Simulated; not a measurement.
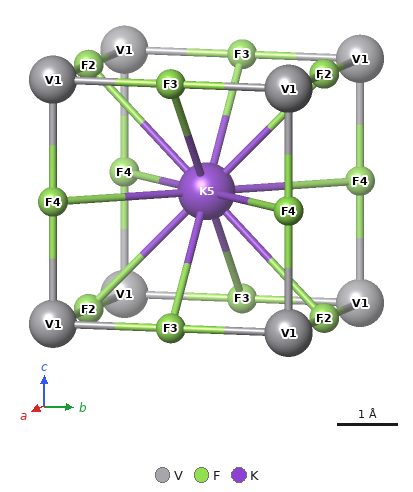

The input geometry of run A (ball-and-stick view of the cell of the calculation, seen slightly off an axis; atoms are numbered from 1 in the order of the input).

## Two runs on KVF3

System: KVF3 (Pm-3m, 5 atoms in the cell).
Method of run A: DFT with PBE, PAW plane waves, Ueff = 4.66 eV on V d, spin-polarised.

The structure is a generated one, with these elements put on the sites of a known structure type; it need not be a known phase. Text and figures count atoms from 1; the logs count them from 0 in places.

### Input, run A
```yaml
crystal:
  lattice:
    - [4.14076064, 0.0, 0.0]
    - [0.0, 4.14076064, 0.0]
    - [0.0, 0.0, 4.14076064]
  atoms:
    - { symbol: V, position: [0.0, 0.0, 0.0], spin: 2.3 }
    - { symbol: F, position: [0.5, 0.0, 0.0] }
    - { symbol: F, position: [0.0, 0.5, 0.0] }
    - { symbol: F, position: [0.0, 0.0, 0.5] }
    - { symbol: K, position: [0.5, 0.5, 0.5] }
kpoints:
  mp_grid: { grid: [4, 4, 4], shift: [0, 0, 0] }
magnetization:
  spin_polarized: true
scf:
  occupations: { method: fermi_dirac, width: 0.0122 }
hamiltonian:
  pseudopotentials: { kind: paw }
  xc: pbe
  hubbard:
    projectors: all-electron-ortho-atomic
    sites: [{ species: V, l: d, u_eff: 4.66 }]
basis:
  ecutwfc: 420
output:
  forces: true
  stress: true
  eigenvalues: true
```

Launched with:
```bash
dft run input.yaml --threads 1 --pin off --max-ram 2560MiB --backend cpu --events-out ev --progress --plain --runs-dir out
```

Hardware: 1 thread of Intel Xeon (Granite Rapids), 64 GiB of memory available, shared host.

### Output, shortened to warnings, some set-up lines, iterations and results (run A)
```
Basis set: ecut = 420 eV, 1357 PW (Γ), exchange–correlation on 60×60×60 points (8 copies of the dense FFT grid, shifted against one another)
Symmetry: 48 space group operations
k-points: 10 of 64
Initial density: superposition of atomic densities (chi_scale 0.1, normalization cell, long waves kept (reshape's long-wave potential 0.00 eV rms))
[...]
SCF iter   1: F=—  HF=-6885.263619 eV  |F-HF|=—  |Δ(HF+E_count)|=         —  Δρ=1.85e-1 (↑1.85e-1 ↓1.01e-1)  dr2=5.49e1  dr2_m=1.77e0  M=3.012 μB ∫|m|=3.825 μB  β_m=1.00  …
SCF iter   2: F=—  HF=-6877.469781 eV  |F-HF|=—  |Δ(HF+E_count)|=    7.79e0  Δρ=3.91e-2 (↑3.91e-2 ↓3.51e-2)  dr2=3.16e0  dr2_m=2.45e-1  M=3.000 μB ∫|m|=3.260 μB  β_m=0.30  …
SCF iter   3: F=—  HF=-6877.922908 eV  |F-HF|=—  |Δ(HF+E_count)|=   4.53e-1  Δρ=3.00e-2 (↑3.00e-2 ↓2.23e-2)  dr2=1.14e0  dr2_m=1.91e-1  M=3.000 μB ∫|m|=3.168 μB  β_m=0.30  …
SCF iter   4: F=—  HF=-6878.209225 eV  |F-HF|=—  |Δ(HF+E_count)|=   2.86e-1  Δρ=2.14e-2 (↑2.14e-2 ↓1.21e-2)  dr2=1.12e-1  dr2_m=1.50e-1  M=3.000 μB ∫|m|=3.101 μB  β_m=0.30  …
SCF iter   5: F=—  HF=-6878.555036 eV  |F-HF|=—  |Δ(HF+E_count)|=   3.46e-1  Δρ=1.28e-2 (↑1.28e-2 ↓9.51e-3)  dr2=2.44e-2  dr2_m=7.45e-2  M=3.000 μB ∫|m|=3.088 μB  β_m=1.00  …
[... 5 lines ...]
SCF iter  11: F=—  HF=-6878.920239 eV  |F-HF|=—  |Δ(HF+E_count)|=   8.94e-8  Δρ=5.76e-5 (↑5.76e-5 ↓3.69e-5)  dr2=2.16e-6  dr2_m=1.20e-6  M=3.000 μB ∫|m|=3.046 μB  β_m=0.88  …
SCF iter  12: F=—  HF=-6878.920239 eV  |F-HF|=—  |Δ(HF+E_count)|=   2.62e-7  Δρ=8.28e-6 (↑6.71e-6 ↓8.28e-6)  dr2=1.67e-7  dr2_m=1.51e-8  M=3.000 μB ∫|m|=3.046 μB  β_m=0.94  …
SCF iter  13: F=-6878.920239 eV  HF=-6878.920239 eV  |F-HF|=3.29e-9  |Δ(HF+E_count)|=   1.92e-8  Δρ=1.71e-6 (↑1.68e-6 ↓1.71e-6)  dr2=9.01e-9  dr2_m=2.53e-10  M=3.000 μB …
SCF 1 converged in 13 iterations: F = -6878.920239 eV  dr2 = 9.01e-9
SCF iter   1: F=—  HF=-6878.920239 eV  |F-HF|=—  |Δ(HF+E_count)|=         —  Δρ=1.70e-6 (↑1.67e-6 ↓1.70e-6)  dr2=8.99e-9  dr2_m=2.53e-10  M=3.000 μB ∫|m|=3.046 μB  …
preconditioner: auto → Resta (q_TF=auto, 2.510 Å⁻¹)  ε∞=3.6  [insulator: Δε(μ)=3.031 eV  Ē_g=15.824 eV  σ=0.012 eV  W_gap=1.00  n_scr=18 (ndim 8)  ℏωp=25.3 eV  f_vac=0.063  D(μ)=0.00/eV (n_scr^D=0)  ε∞_Penn≈3.6]
spin=Collinear: Resta preconditioning applied to the charge; magnetization (m = ρ↑ − ρ↓) channel mixes plain (no charge-response kernel on spin).
an SCF along what the orbitals of the run's state read of its open shells (or to have them read: on a GPU, or by another smearing), with 40 of the crystal's symmetry operations given up (18 k-points in place of 10), reached no lower state that the run goes on to. This is no proof of a minimum
SCF converged after 13 iterations
Magnetization: 3.0000 μB (23.0000 up, 20.0000 down)
Absolute magnetization: 3.0472 μB (∫|ρ↑−ρ↓|, with the PAW one-centre terms)
Spin contamination: 0.0033 ħ² per cell (⟨S²⟩ above its minimum at these occupations)
Per-site moments (μB) at R_I (Å): [(2.2533351027114104, 0.854031882), (0.020559891103828283, 0.854031882), (0.02055989110382846, 0.854031882), (0.020559891103828488, 0.854031882), (0.0032964369148786744, 1.207783470223419)]
Free energy (F): -6878.920239 eV
Harris-Foulkes:  -6878.920239 eV  (|F-HF|=3.29e-9)
Internal energy: -6878.920239 eV  (E = F + TS)
E sigma→0 (E₀):  -6878.920239 eV
Fermi energy:    8.344355 eV
--- Per-component energies (eV) ---
  E_band       = -416.685858
  E_kinetic    = 1211.117346
  E_local      = -3698.900578  (includes V_loc(G=0)·N_el)
  E_nonlocal   = 195.665250
  E_hartree    = 1474.757606
  E_xc         = -504.426343
  E_vxc        = -636.100292  (∫ρ·V_xc dr)
  E_hubbard    = 1.044487  (on-site DFT+U / exact-exchange correction)
  E_vhub       = -6.004224  (the Hubbard potential's part of the band-sum identity)
  E_paw        = -2501.614950  (= ΣΔE_a)
  E_vpaw       = -431.987691  (= ΣTr[D̂ρ^β])
  E_aug_tail   = 0.006396  (compensation charges beyond the density's cutoff)
  E_ewald      = -3056.569454
  E_smearing   = -0.000000  (= −TS)
  E_closure    = 0.000000  (closes the sum)
  Σ components = -6878.920239   (vs F -6878.920239, Δ=0.00e0)
--- Forces (eV/Å), atoms counted from 1 ---
  atom   1  V     -0.00000000     0.00000000    -0.00000000
  atom   2  F     -0.00000000    -0.00000000    -0.00000000
  atom   3  F      0.00000000    -0.00000000     0.00000000
  atom   4  F      0.00000000    -0.00000000    -0.00000000
  atom   5  K      0.00000000     0.00000000     0.00000000
  max |Σ_I F_I| component: 3.17e-29 eV/Å
--- Stress (GPa, compression-positive) ---
        4.987541       0.000000       0.000000
       -0.000000       4.987541       0.000000
        0.000000       0.000000       4.987541
  P = ⅓ Tr σ = 4.9875 GPa (49.875 kbar)
Occupation matrices written to [file]
```

The input of run B differs as follows (lines with − go, lines with + come):
```diff
+  eigensolver: { kind: davidson }
+  mixing: { preconditioner: none }
-  xc: pbe
+  xc: rpbe
+  precision: f64
```

What does this change do to the results?

The total energies belong to different methods, so their difference says nothing on which is more stable or more accurate. The gap on the mesh goes from 3.03 to 3.34 eV. The pressure goes from 4.99 to 9.07 GPa. The functional changes from PBE to RPBE. Along LDA, PBEsol, PBE and RPBE the binding weakens and the preferred volume grows, so the same cell is under more pressure with the later ones.

### Output, shortened to warnings, some set-up lines, iterations and results (run B)
```
Basis set: ecut = 420 eV, 1357 PW (Γ), exchange–correlation on 60×60×60 points (8 copies of the dense FFT grid, shifted against one another)
Symmetry: 48 space group operations
k-points: 10 of 64
Initial density: superposition of atomic densities (chi_scale 0.1, normalization cell, long waves kept (reshape's long-wave potential 0.00 eV rms))
[...]
SCF iter   1: F=—  HF=-6899.723357 eV  |F-HF|=—  |Δ(HF+E_count)|=         —  Δρ=1.83e-1 (↑1.83e-1 ↓9.75e-2)  dr2=5.33e1  dr2_m=1.82e0  M=3.007 μB ∫|m|=3.869 μB  β_m=1.00  …
SCF iter   2: F=—  HF=-6892.615938 eV  |F-HF|=—  |Δ(HF+E_count)|=    7.11e0  Δρ=8.07e-2 (↑8.07e-2 ↓3.18e-2)  dr2=5.01e0  dr2_m=8.00e-1  M=2.969 μB ∫|m|=3.065 μB  β_m=0.30  …
SCF iter   3: F=—  HF=-6892.592976 eV  |F-HF|=—  |Δ(HF+E_count)|=   2.30e-2  Δρ=3.79e-2 (↑3.79e-2 ↓1.36e-2)  dr2=7.46e-1  dr2_m=2.37e-1  M=3.000 μB ∫|m|=3.116 μB  β_m=1.00  …
SCF iter   4: F=—  HF=-6893.292527 eV  |F-HF|=—  |Δ(HF+E_count)|=   7.00e-1  Δρ=1.37e-2 (↑1.37e-2 ↓1.01e-2)  dr2=1.94e-1  dr2_m=7.93e-3  M=3.000 μB ∫|m|=3.119 μB  β_m=1.00  …
SCF iter   5: F=—  HF=-6893.540615 eV  |F-HF|=—  |Δ(HF+E_count)|=   2.48e-1  Δρ=6.92e-3 (↑6.92e-3 ↓4.49e-3)  dr2=5.46e-2  dr2_m=2.10e-3  M=3.000 μB ∫|m|=3.087 μB  β_m=0.30  …
[... 5 lines ...]
SCF iter  11: F=—  HF=-6893.831556 eV  |F-HF|=—  |Δ(HF+E_count)|=   1.60e-7  Δρ=5.99e-5 (↑2.98e-5 ↓5.99e-5)  dr2=1.94e-6  dr2_m=7.53e-7  M=3.000 μB ∫|m|=3.055 μB  β_m=0.69  …
SCF iter  12: F=—  HF=-6893.831556 eV  |F-HF|=—  |Δ(HF+E_count)|=   3.98e-7  Δρ=1.91e-5 (↑1.91e-5 ↓9.25e-6)  dr2=1.09e-7  dr2_m=1.06e-7  M=3.000 μB ∫|m|=3.055 μB  β_m=0.77  …
SCF iter  13: F=-6893.831556 eV  HF=-6893.831556 eV  |F-HF|=2.85e-10  |Δ(HF+E_count)|=   2.01e-8  Δρ=2.76e-6 (↑2.76e-6 ↓1.95e-6)  dr2=2.18e-9  dr2_m=2.98e-9  M=3.000 μB …
SCF 1 converged in 13 iterations: F = -6893.831556 eV  dr2 = 2.18e-9
SCF iter   1: F=—  HF=-6893.831556 eV  |F-HF|=—  |Δ(HF+E_count)|=         —  Δρ=2.75e-6 (↑2.75e-6 ↓2.02e-6)  dr2=2.38e-9  dr2_m=3.01e-9  M=3.000 μB ∫|m|=3.055 μB  …
an SCF along what the orbitals of the run's state read of its open shells (or to have them read: on a GPU, or by another smearing), with 40 of the crystal's symmetry operations given up (18 k-points in place of 10), reached no lower state that the run goes on to. This is no proof of a minimum
SCF converged after 13 iterations
Magnetization: 3.0000 μB (23.0000 up, 20.0000 down)
Absolute magnetization: 3.0565 μB (∫|ρ↑−ρ↓|, with the PAW one-centre terms)
Spin contamination: 0.0039 ħ² per cell (⟨S²⟩ above its minimum at these occupations)
Per-site moments (μB) at R_I (Å): [(2.2621369169696752, 0.854031882), (0.0161845688843288, 0.854031882), (0.016184568884328766, 0.854031882), (0.01618456888432819, 0.854031882), (0.003216984664875069, 1.207783470223419)]
Free energy (F): -6893.831556 eV
Harris-Foulkes:  -6893.831556 eV  (|F-HF|=2.85e-10)
Internal energy: -6893.831556 eV  (E = F + TS)
E sigma→0 (E₀):  -6893.831556 eV
Fermi energy:    8.643881 eV
--- Per-component energies (eV) ---
  E_band       = -410.292426
  E_kinetic    = 1214.551210
  E_local      = -3700.772959  (includes V_loc(G=0)·N_el)
  E_nonlocal   = 190.923770
  E_hartree    = 1479.356782
  E_xc         = -507.838663
  E_vxc        = -637.981159  (∫ρ·V_xc dr)
  E_hubbard    = 1.029149  (on-site DFT+U / exact-exchange correction)
  E_vhub       = -6.019284  (the Hubbard potential's part of the band-sum identity)
  E_paw        = -2514.348251  (= ΣΔE_a)
  E_vpaw       = -429.712107  (= ΣTr[D̂ρ^β])
  E_aug_tail   = 0.006444  (compensation charges beyond the density's cutoff)
  E_ewald      = -3056.569454
  E_core_change = -0.169584  (= ΣΔE_core)
  E_smearing   = -0.000000  (= −TS)
  E_closure    = 0.000000  (closes the sum)
  Σ components = -6893.831556   (vs F -6893.831556, Δ=0.00e0)
--- Forces (eV/Å), atoms counted from 1 ---
  atom   1  V      0.00000000    -0.00000000     0.00000000
  atom   2  F      0.00000000    -0.00000000    -0.00000000
  atom   3  F      0.00000000    -0.00000000    -0.00000000
  atom   4  F      0.00000000     0.00000000    -0.00000000
  atom   5  K      0.00000000     0.00000000     0.00000000
  max |Σ_I F_I| component: 5.68e-29 eV/Å
--- Stress (GPa, compression-positive) ---
        9.066872       0.000000       0.000000
        0.000000       9.066872       0.000000
        0.000000       0.000000       9.066872
  P = ⅓ Tr σ = 9.0669 GPa (90.669 kbar)
Occupation matrices written to [file]
```

### The two runs side by side

| quantity | run A | run B |
| --- | --- | --- |
| outcome | converged | converged |
| free energy per atom (eV) | −1375.7840 | −1378.7663 |
| gap on the mesh (eV) | 3.03 | 3.34 |
| net moment of the cell (μB) | 3.00 | 3.00 |
| absolute moment of the cell (μB) | 3.05 | 3.06 |
| pressure (GPa) | 4.99 | 9.07 |
| largest force (eV/Å) | 0.000 | 0.000 |
| irreducible k-points | 10 | 10 |
| plane waves at Γ | 1357 | 1357 |
| wall time (shared host) | 4.5 s | 6 s |

For run B: The cell is under a pressure of 9.1 GPa at this level, so it is not at its volume of zero pressure.
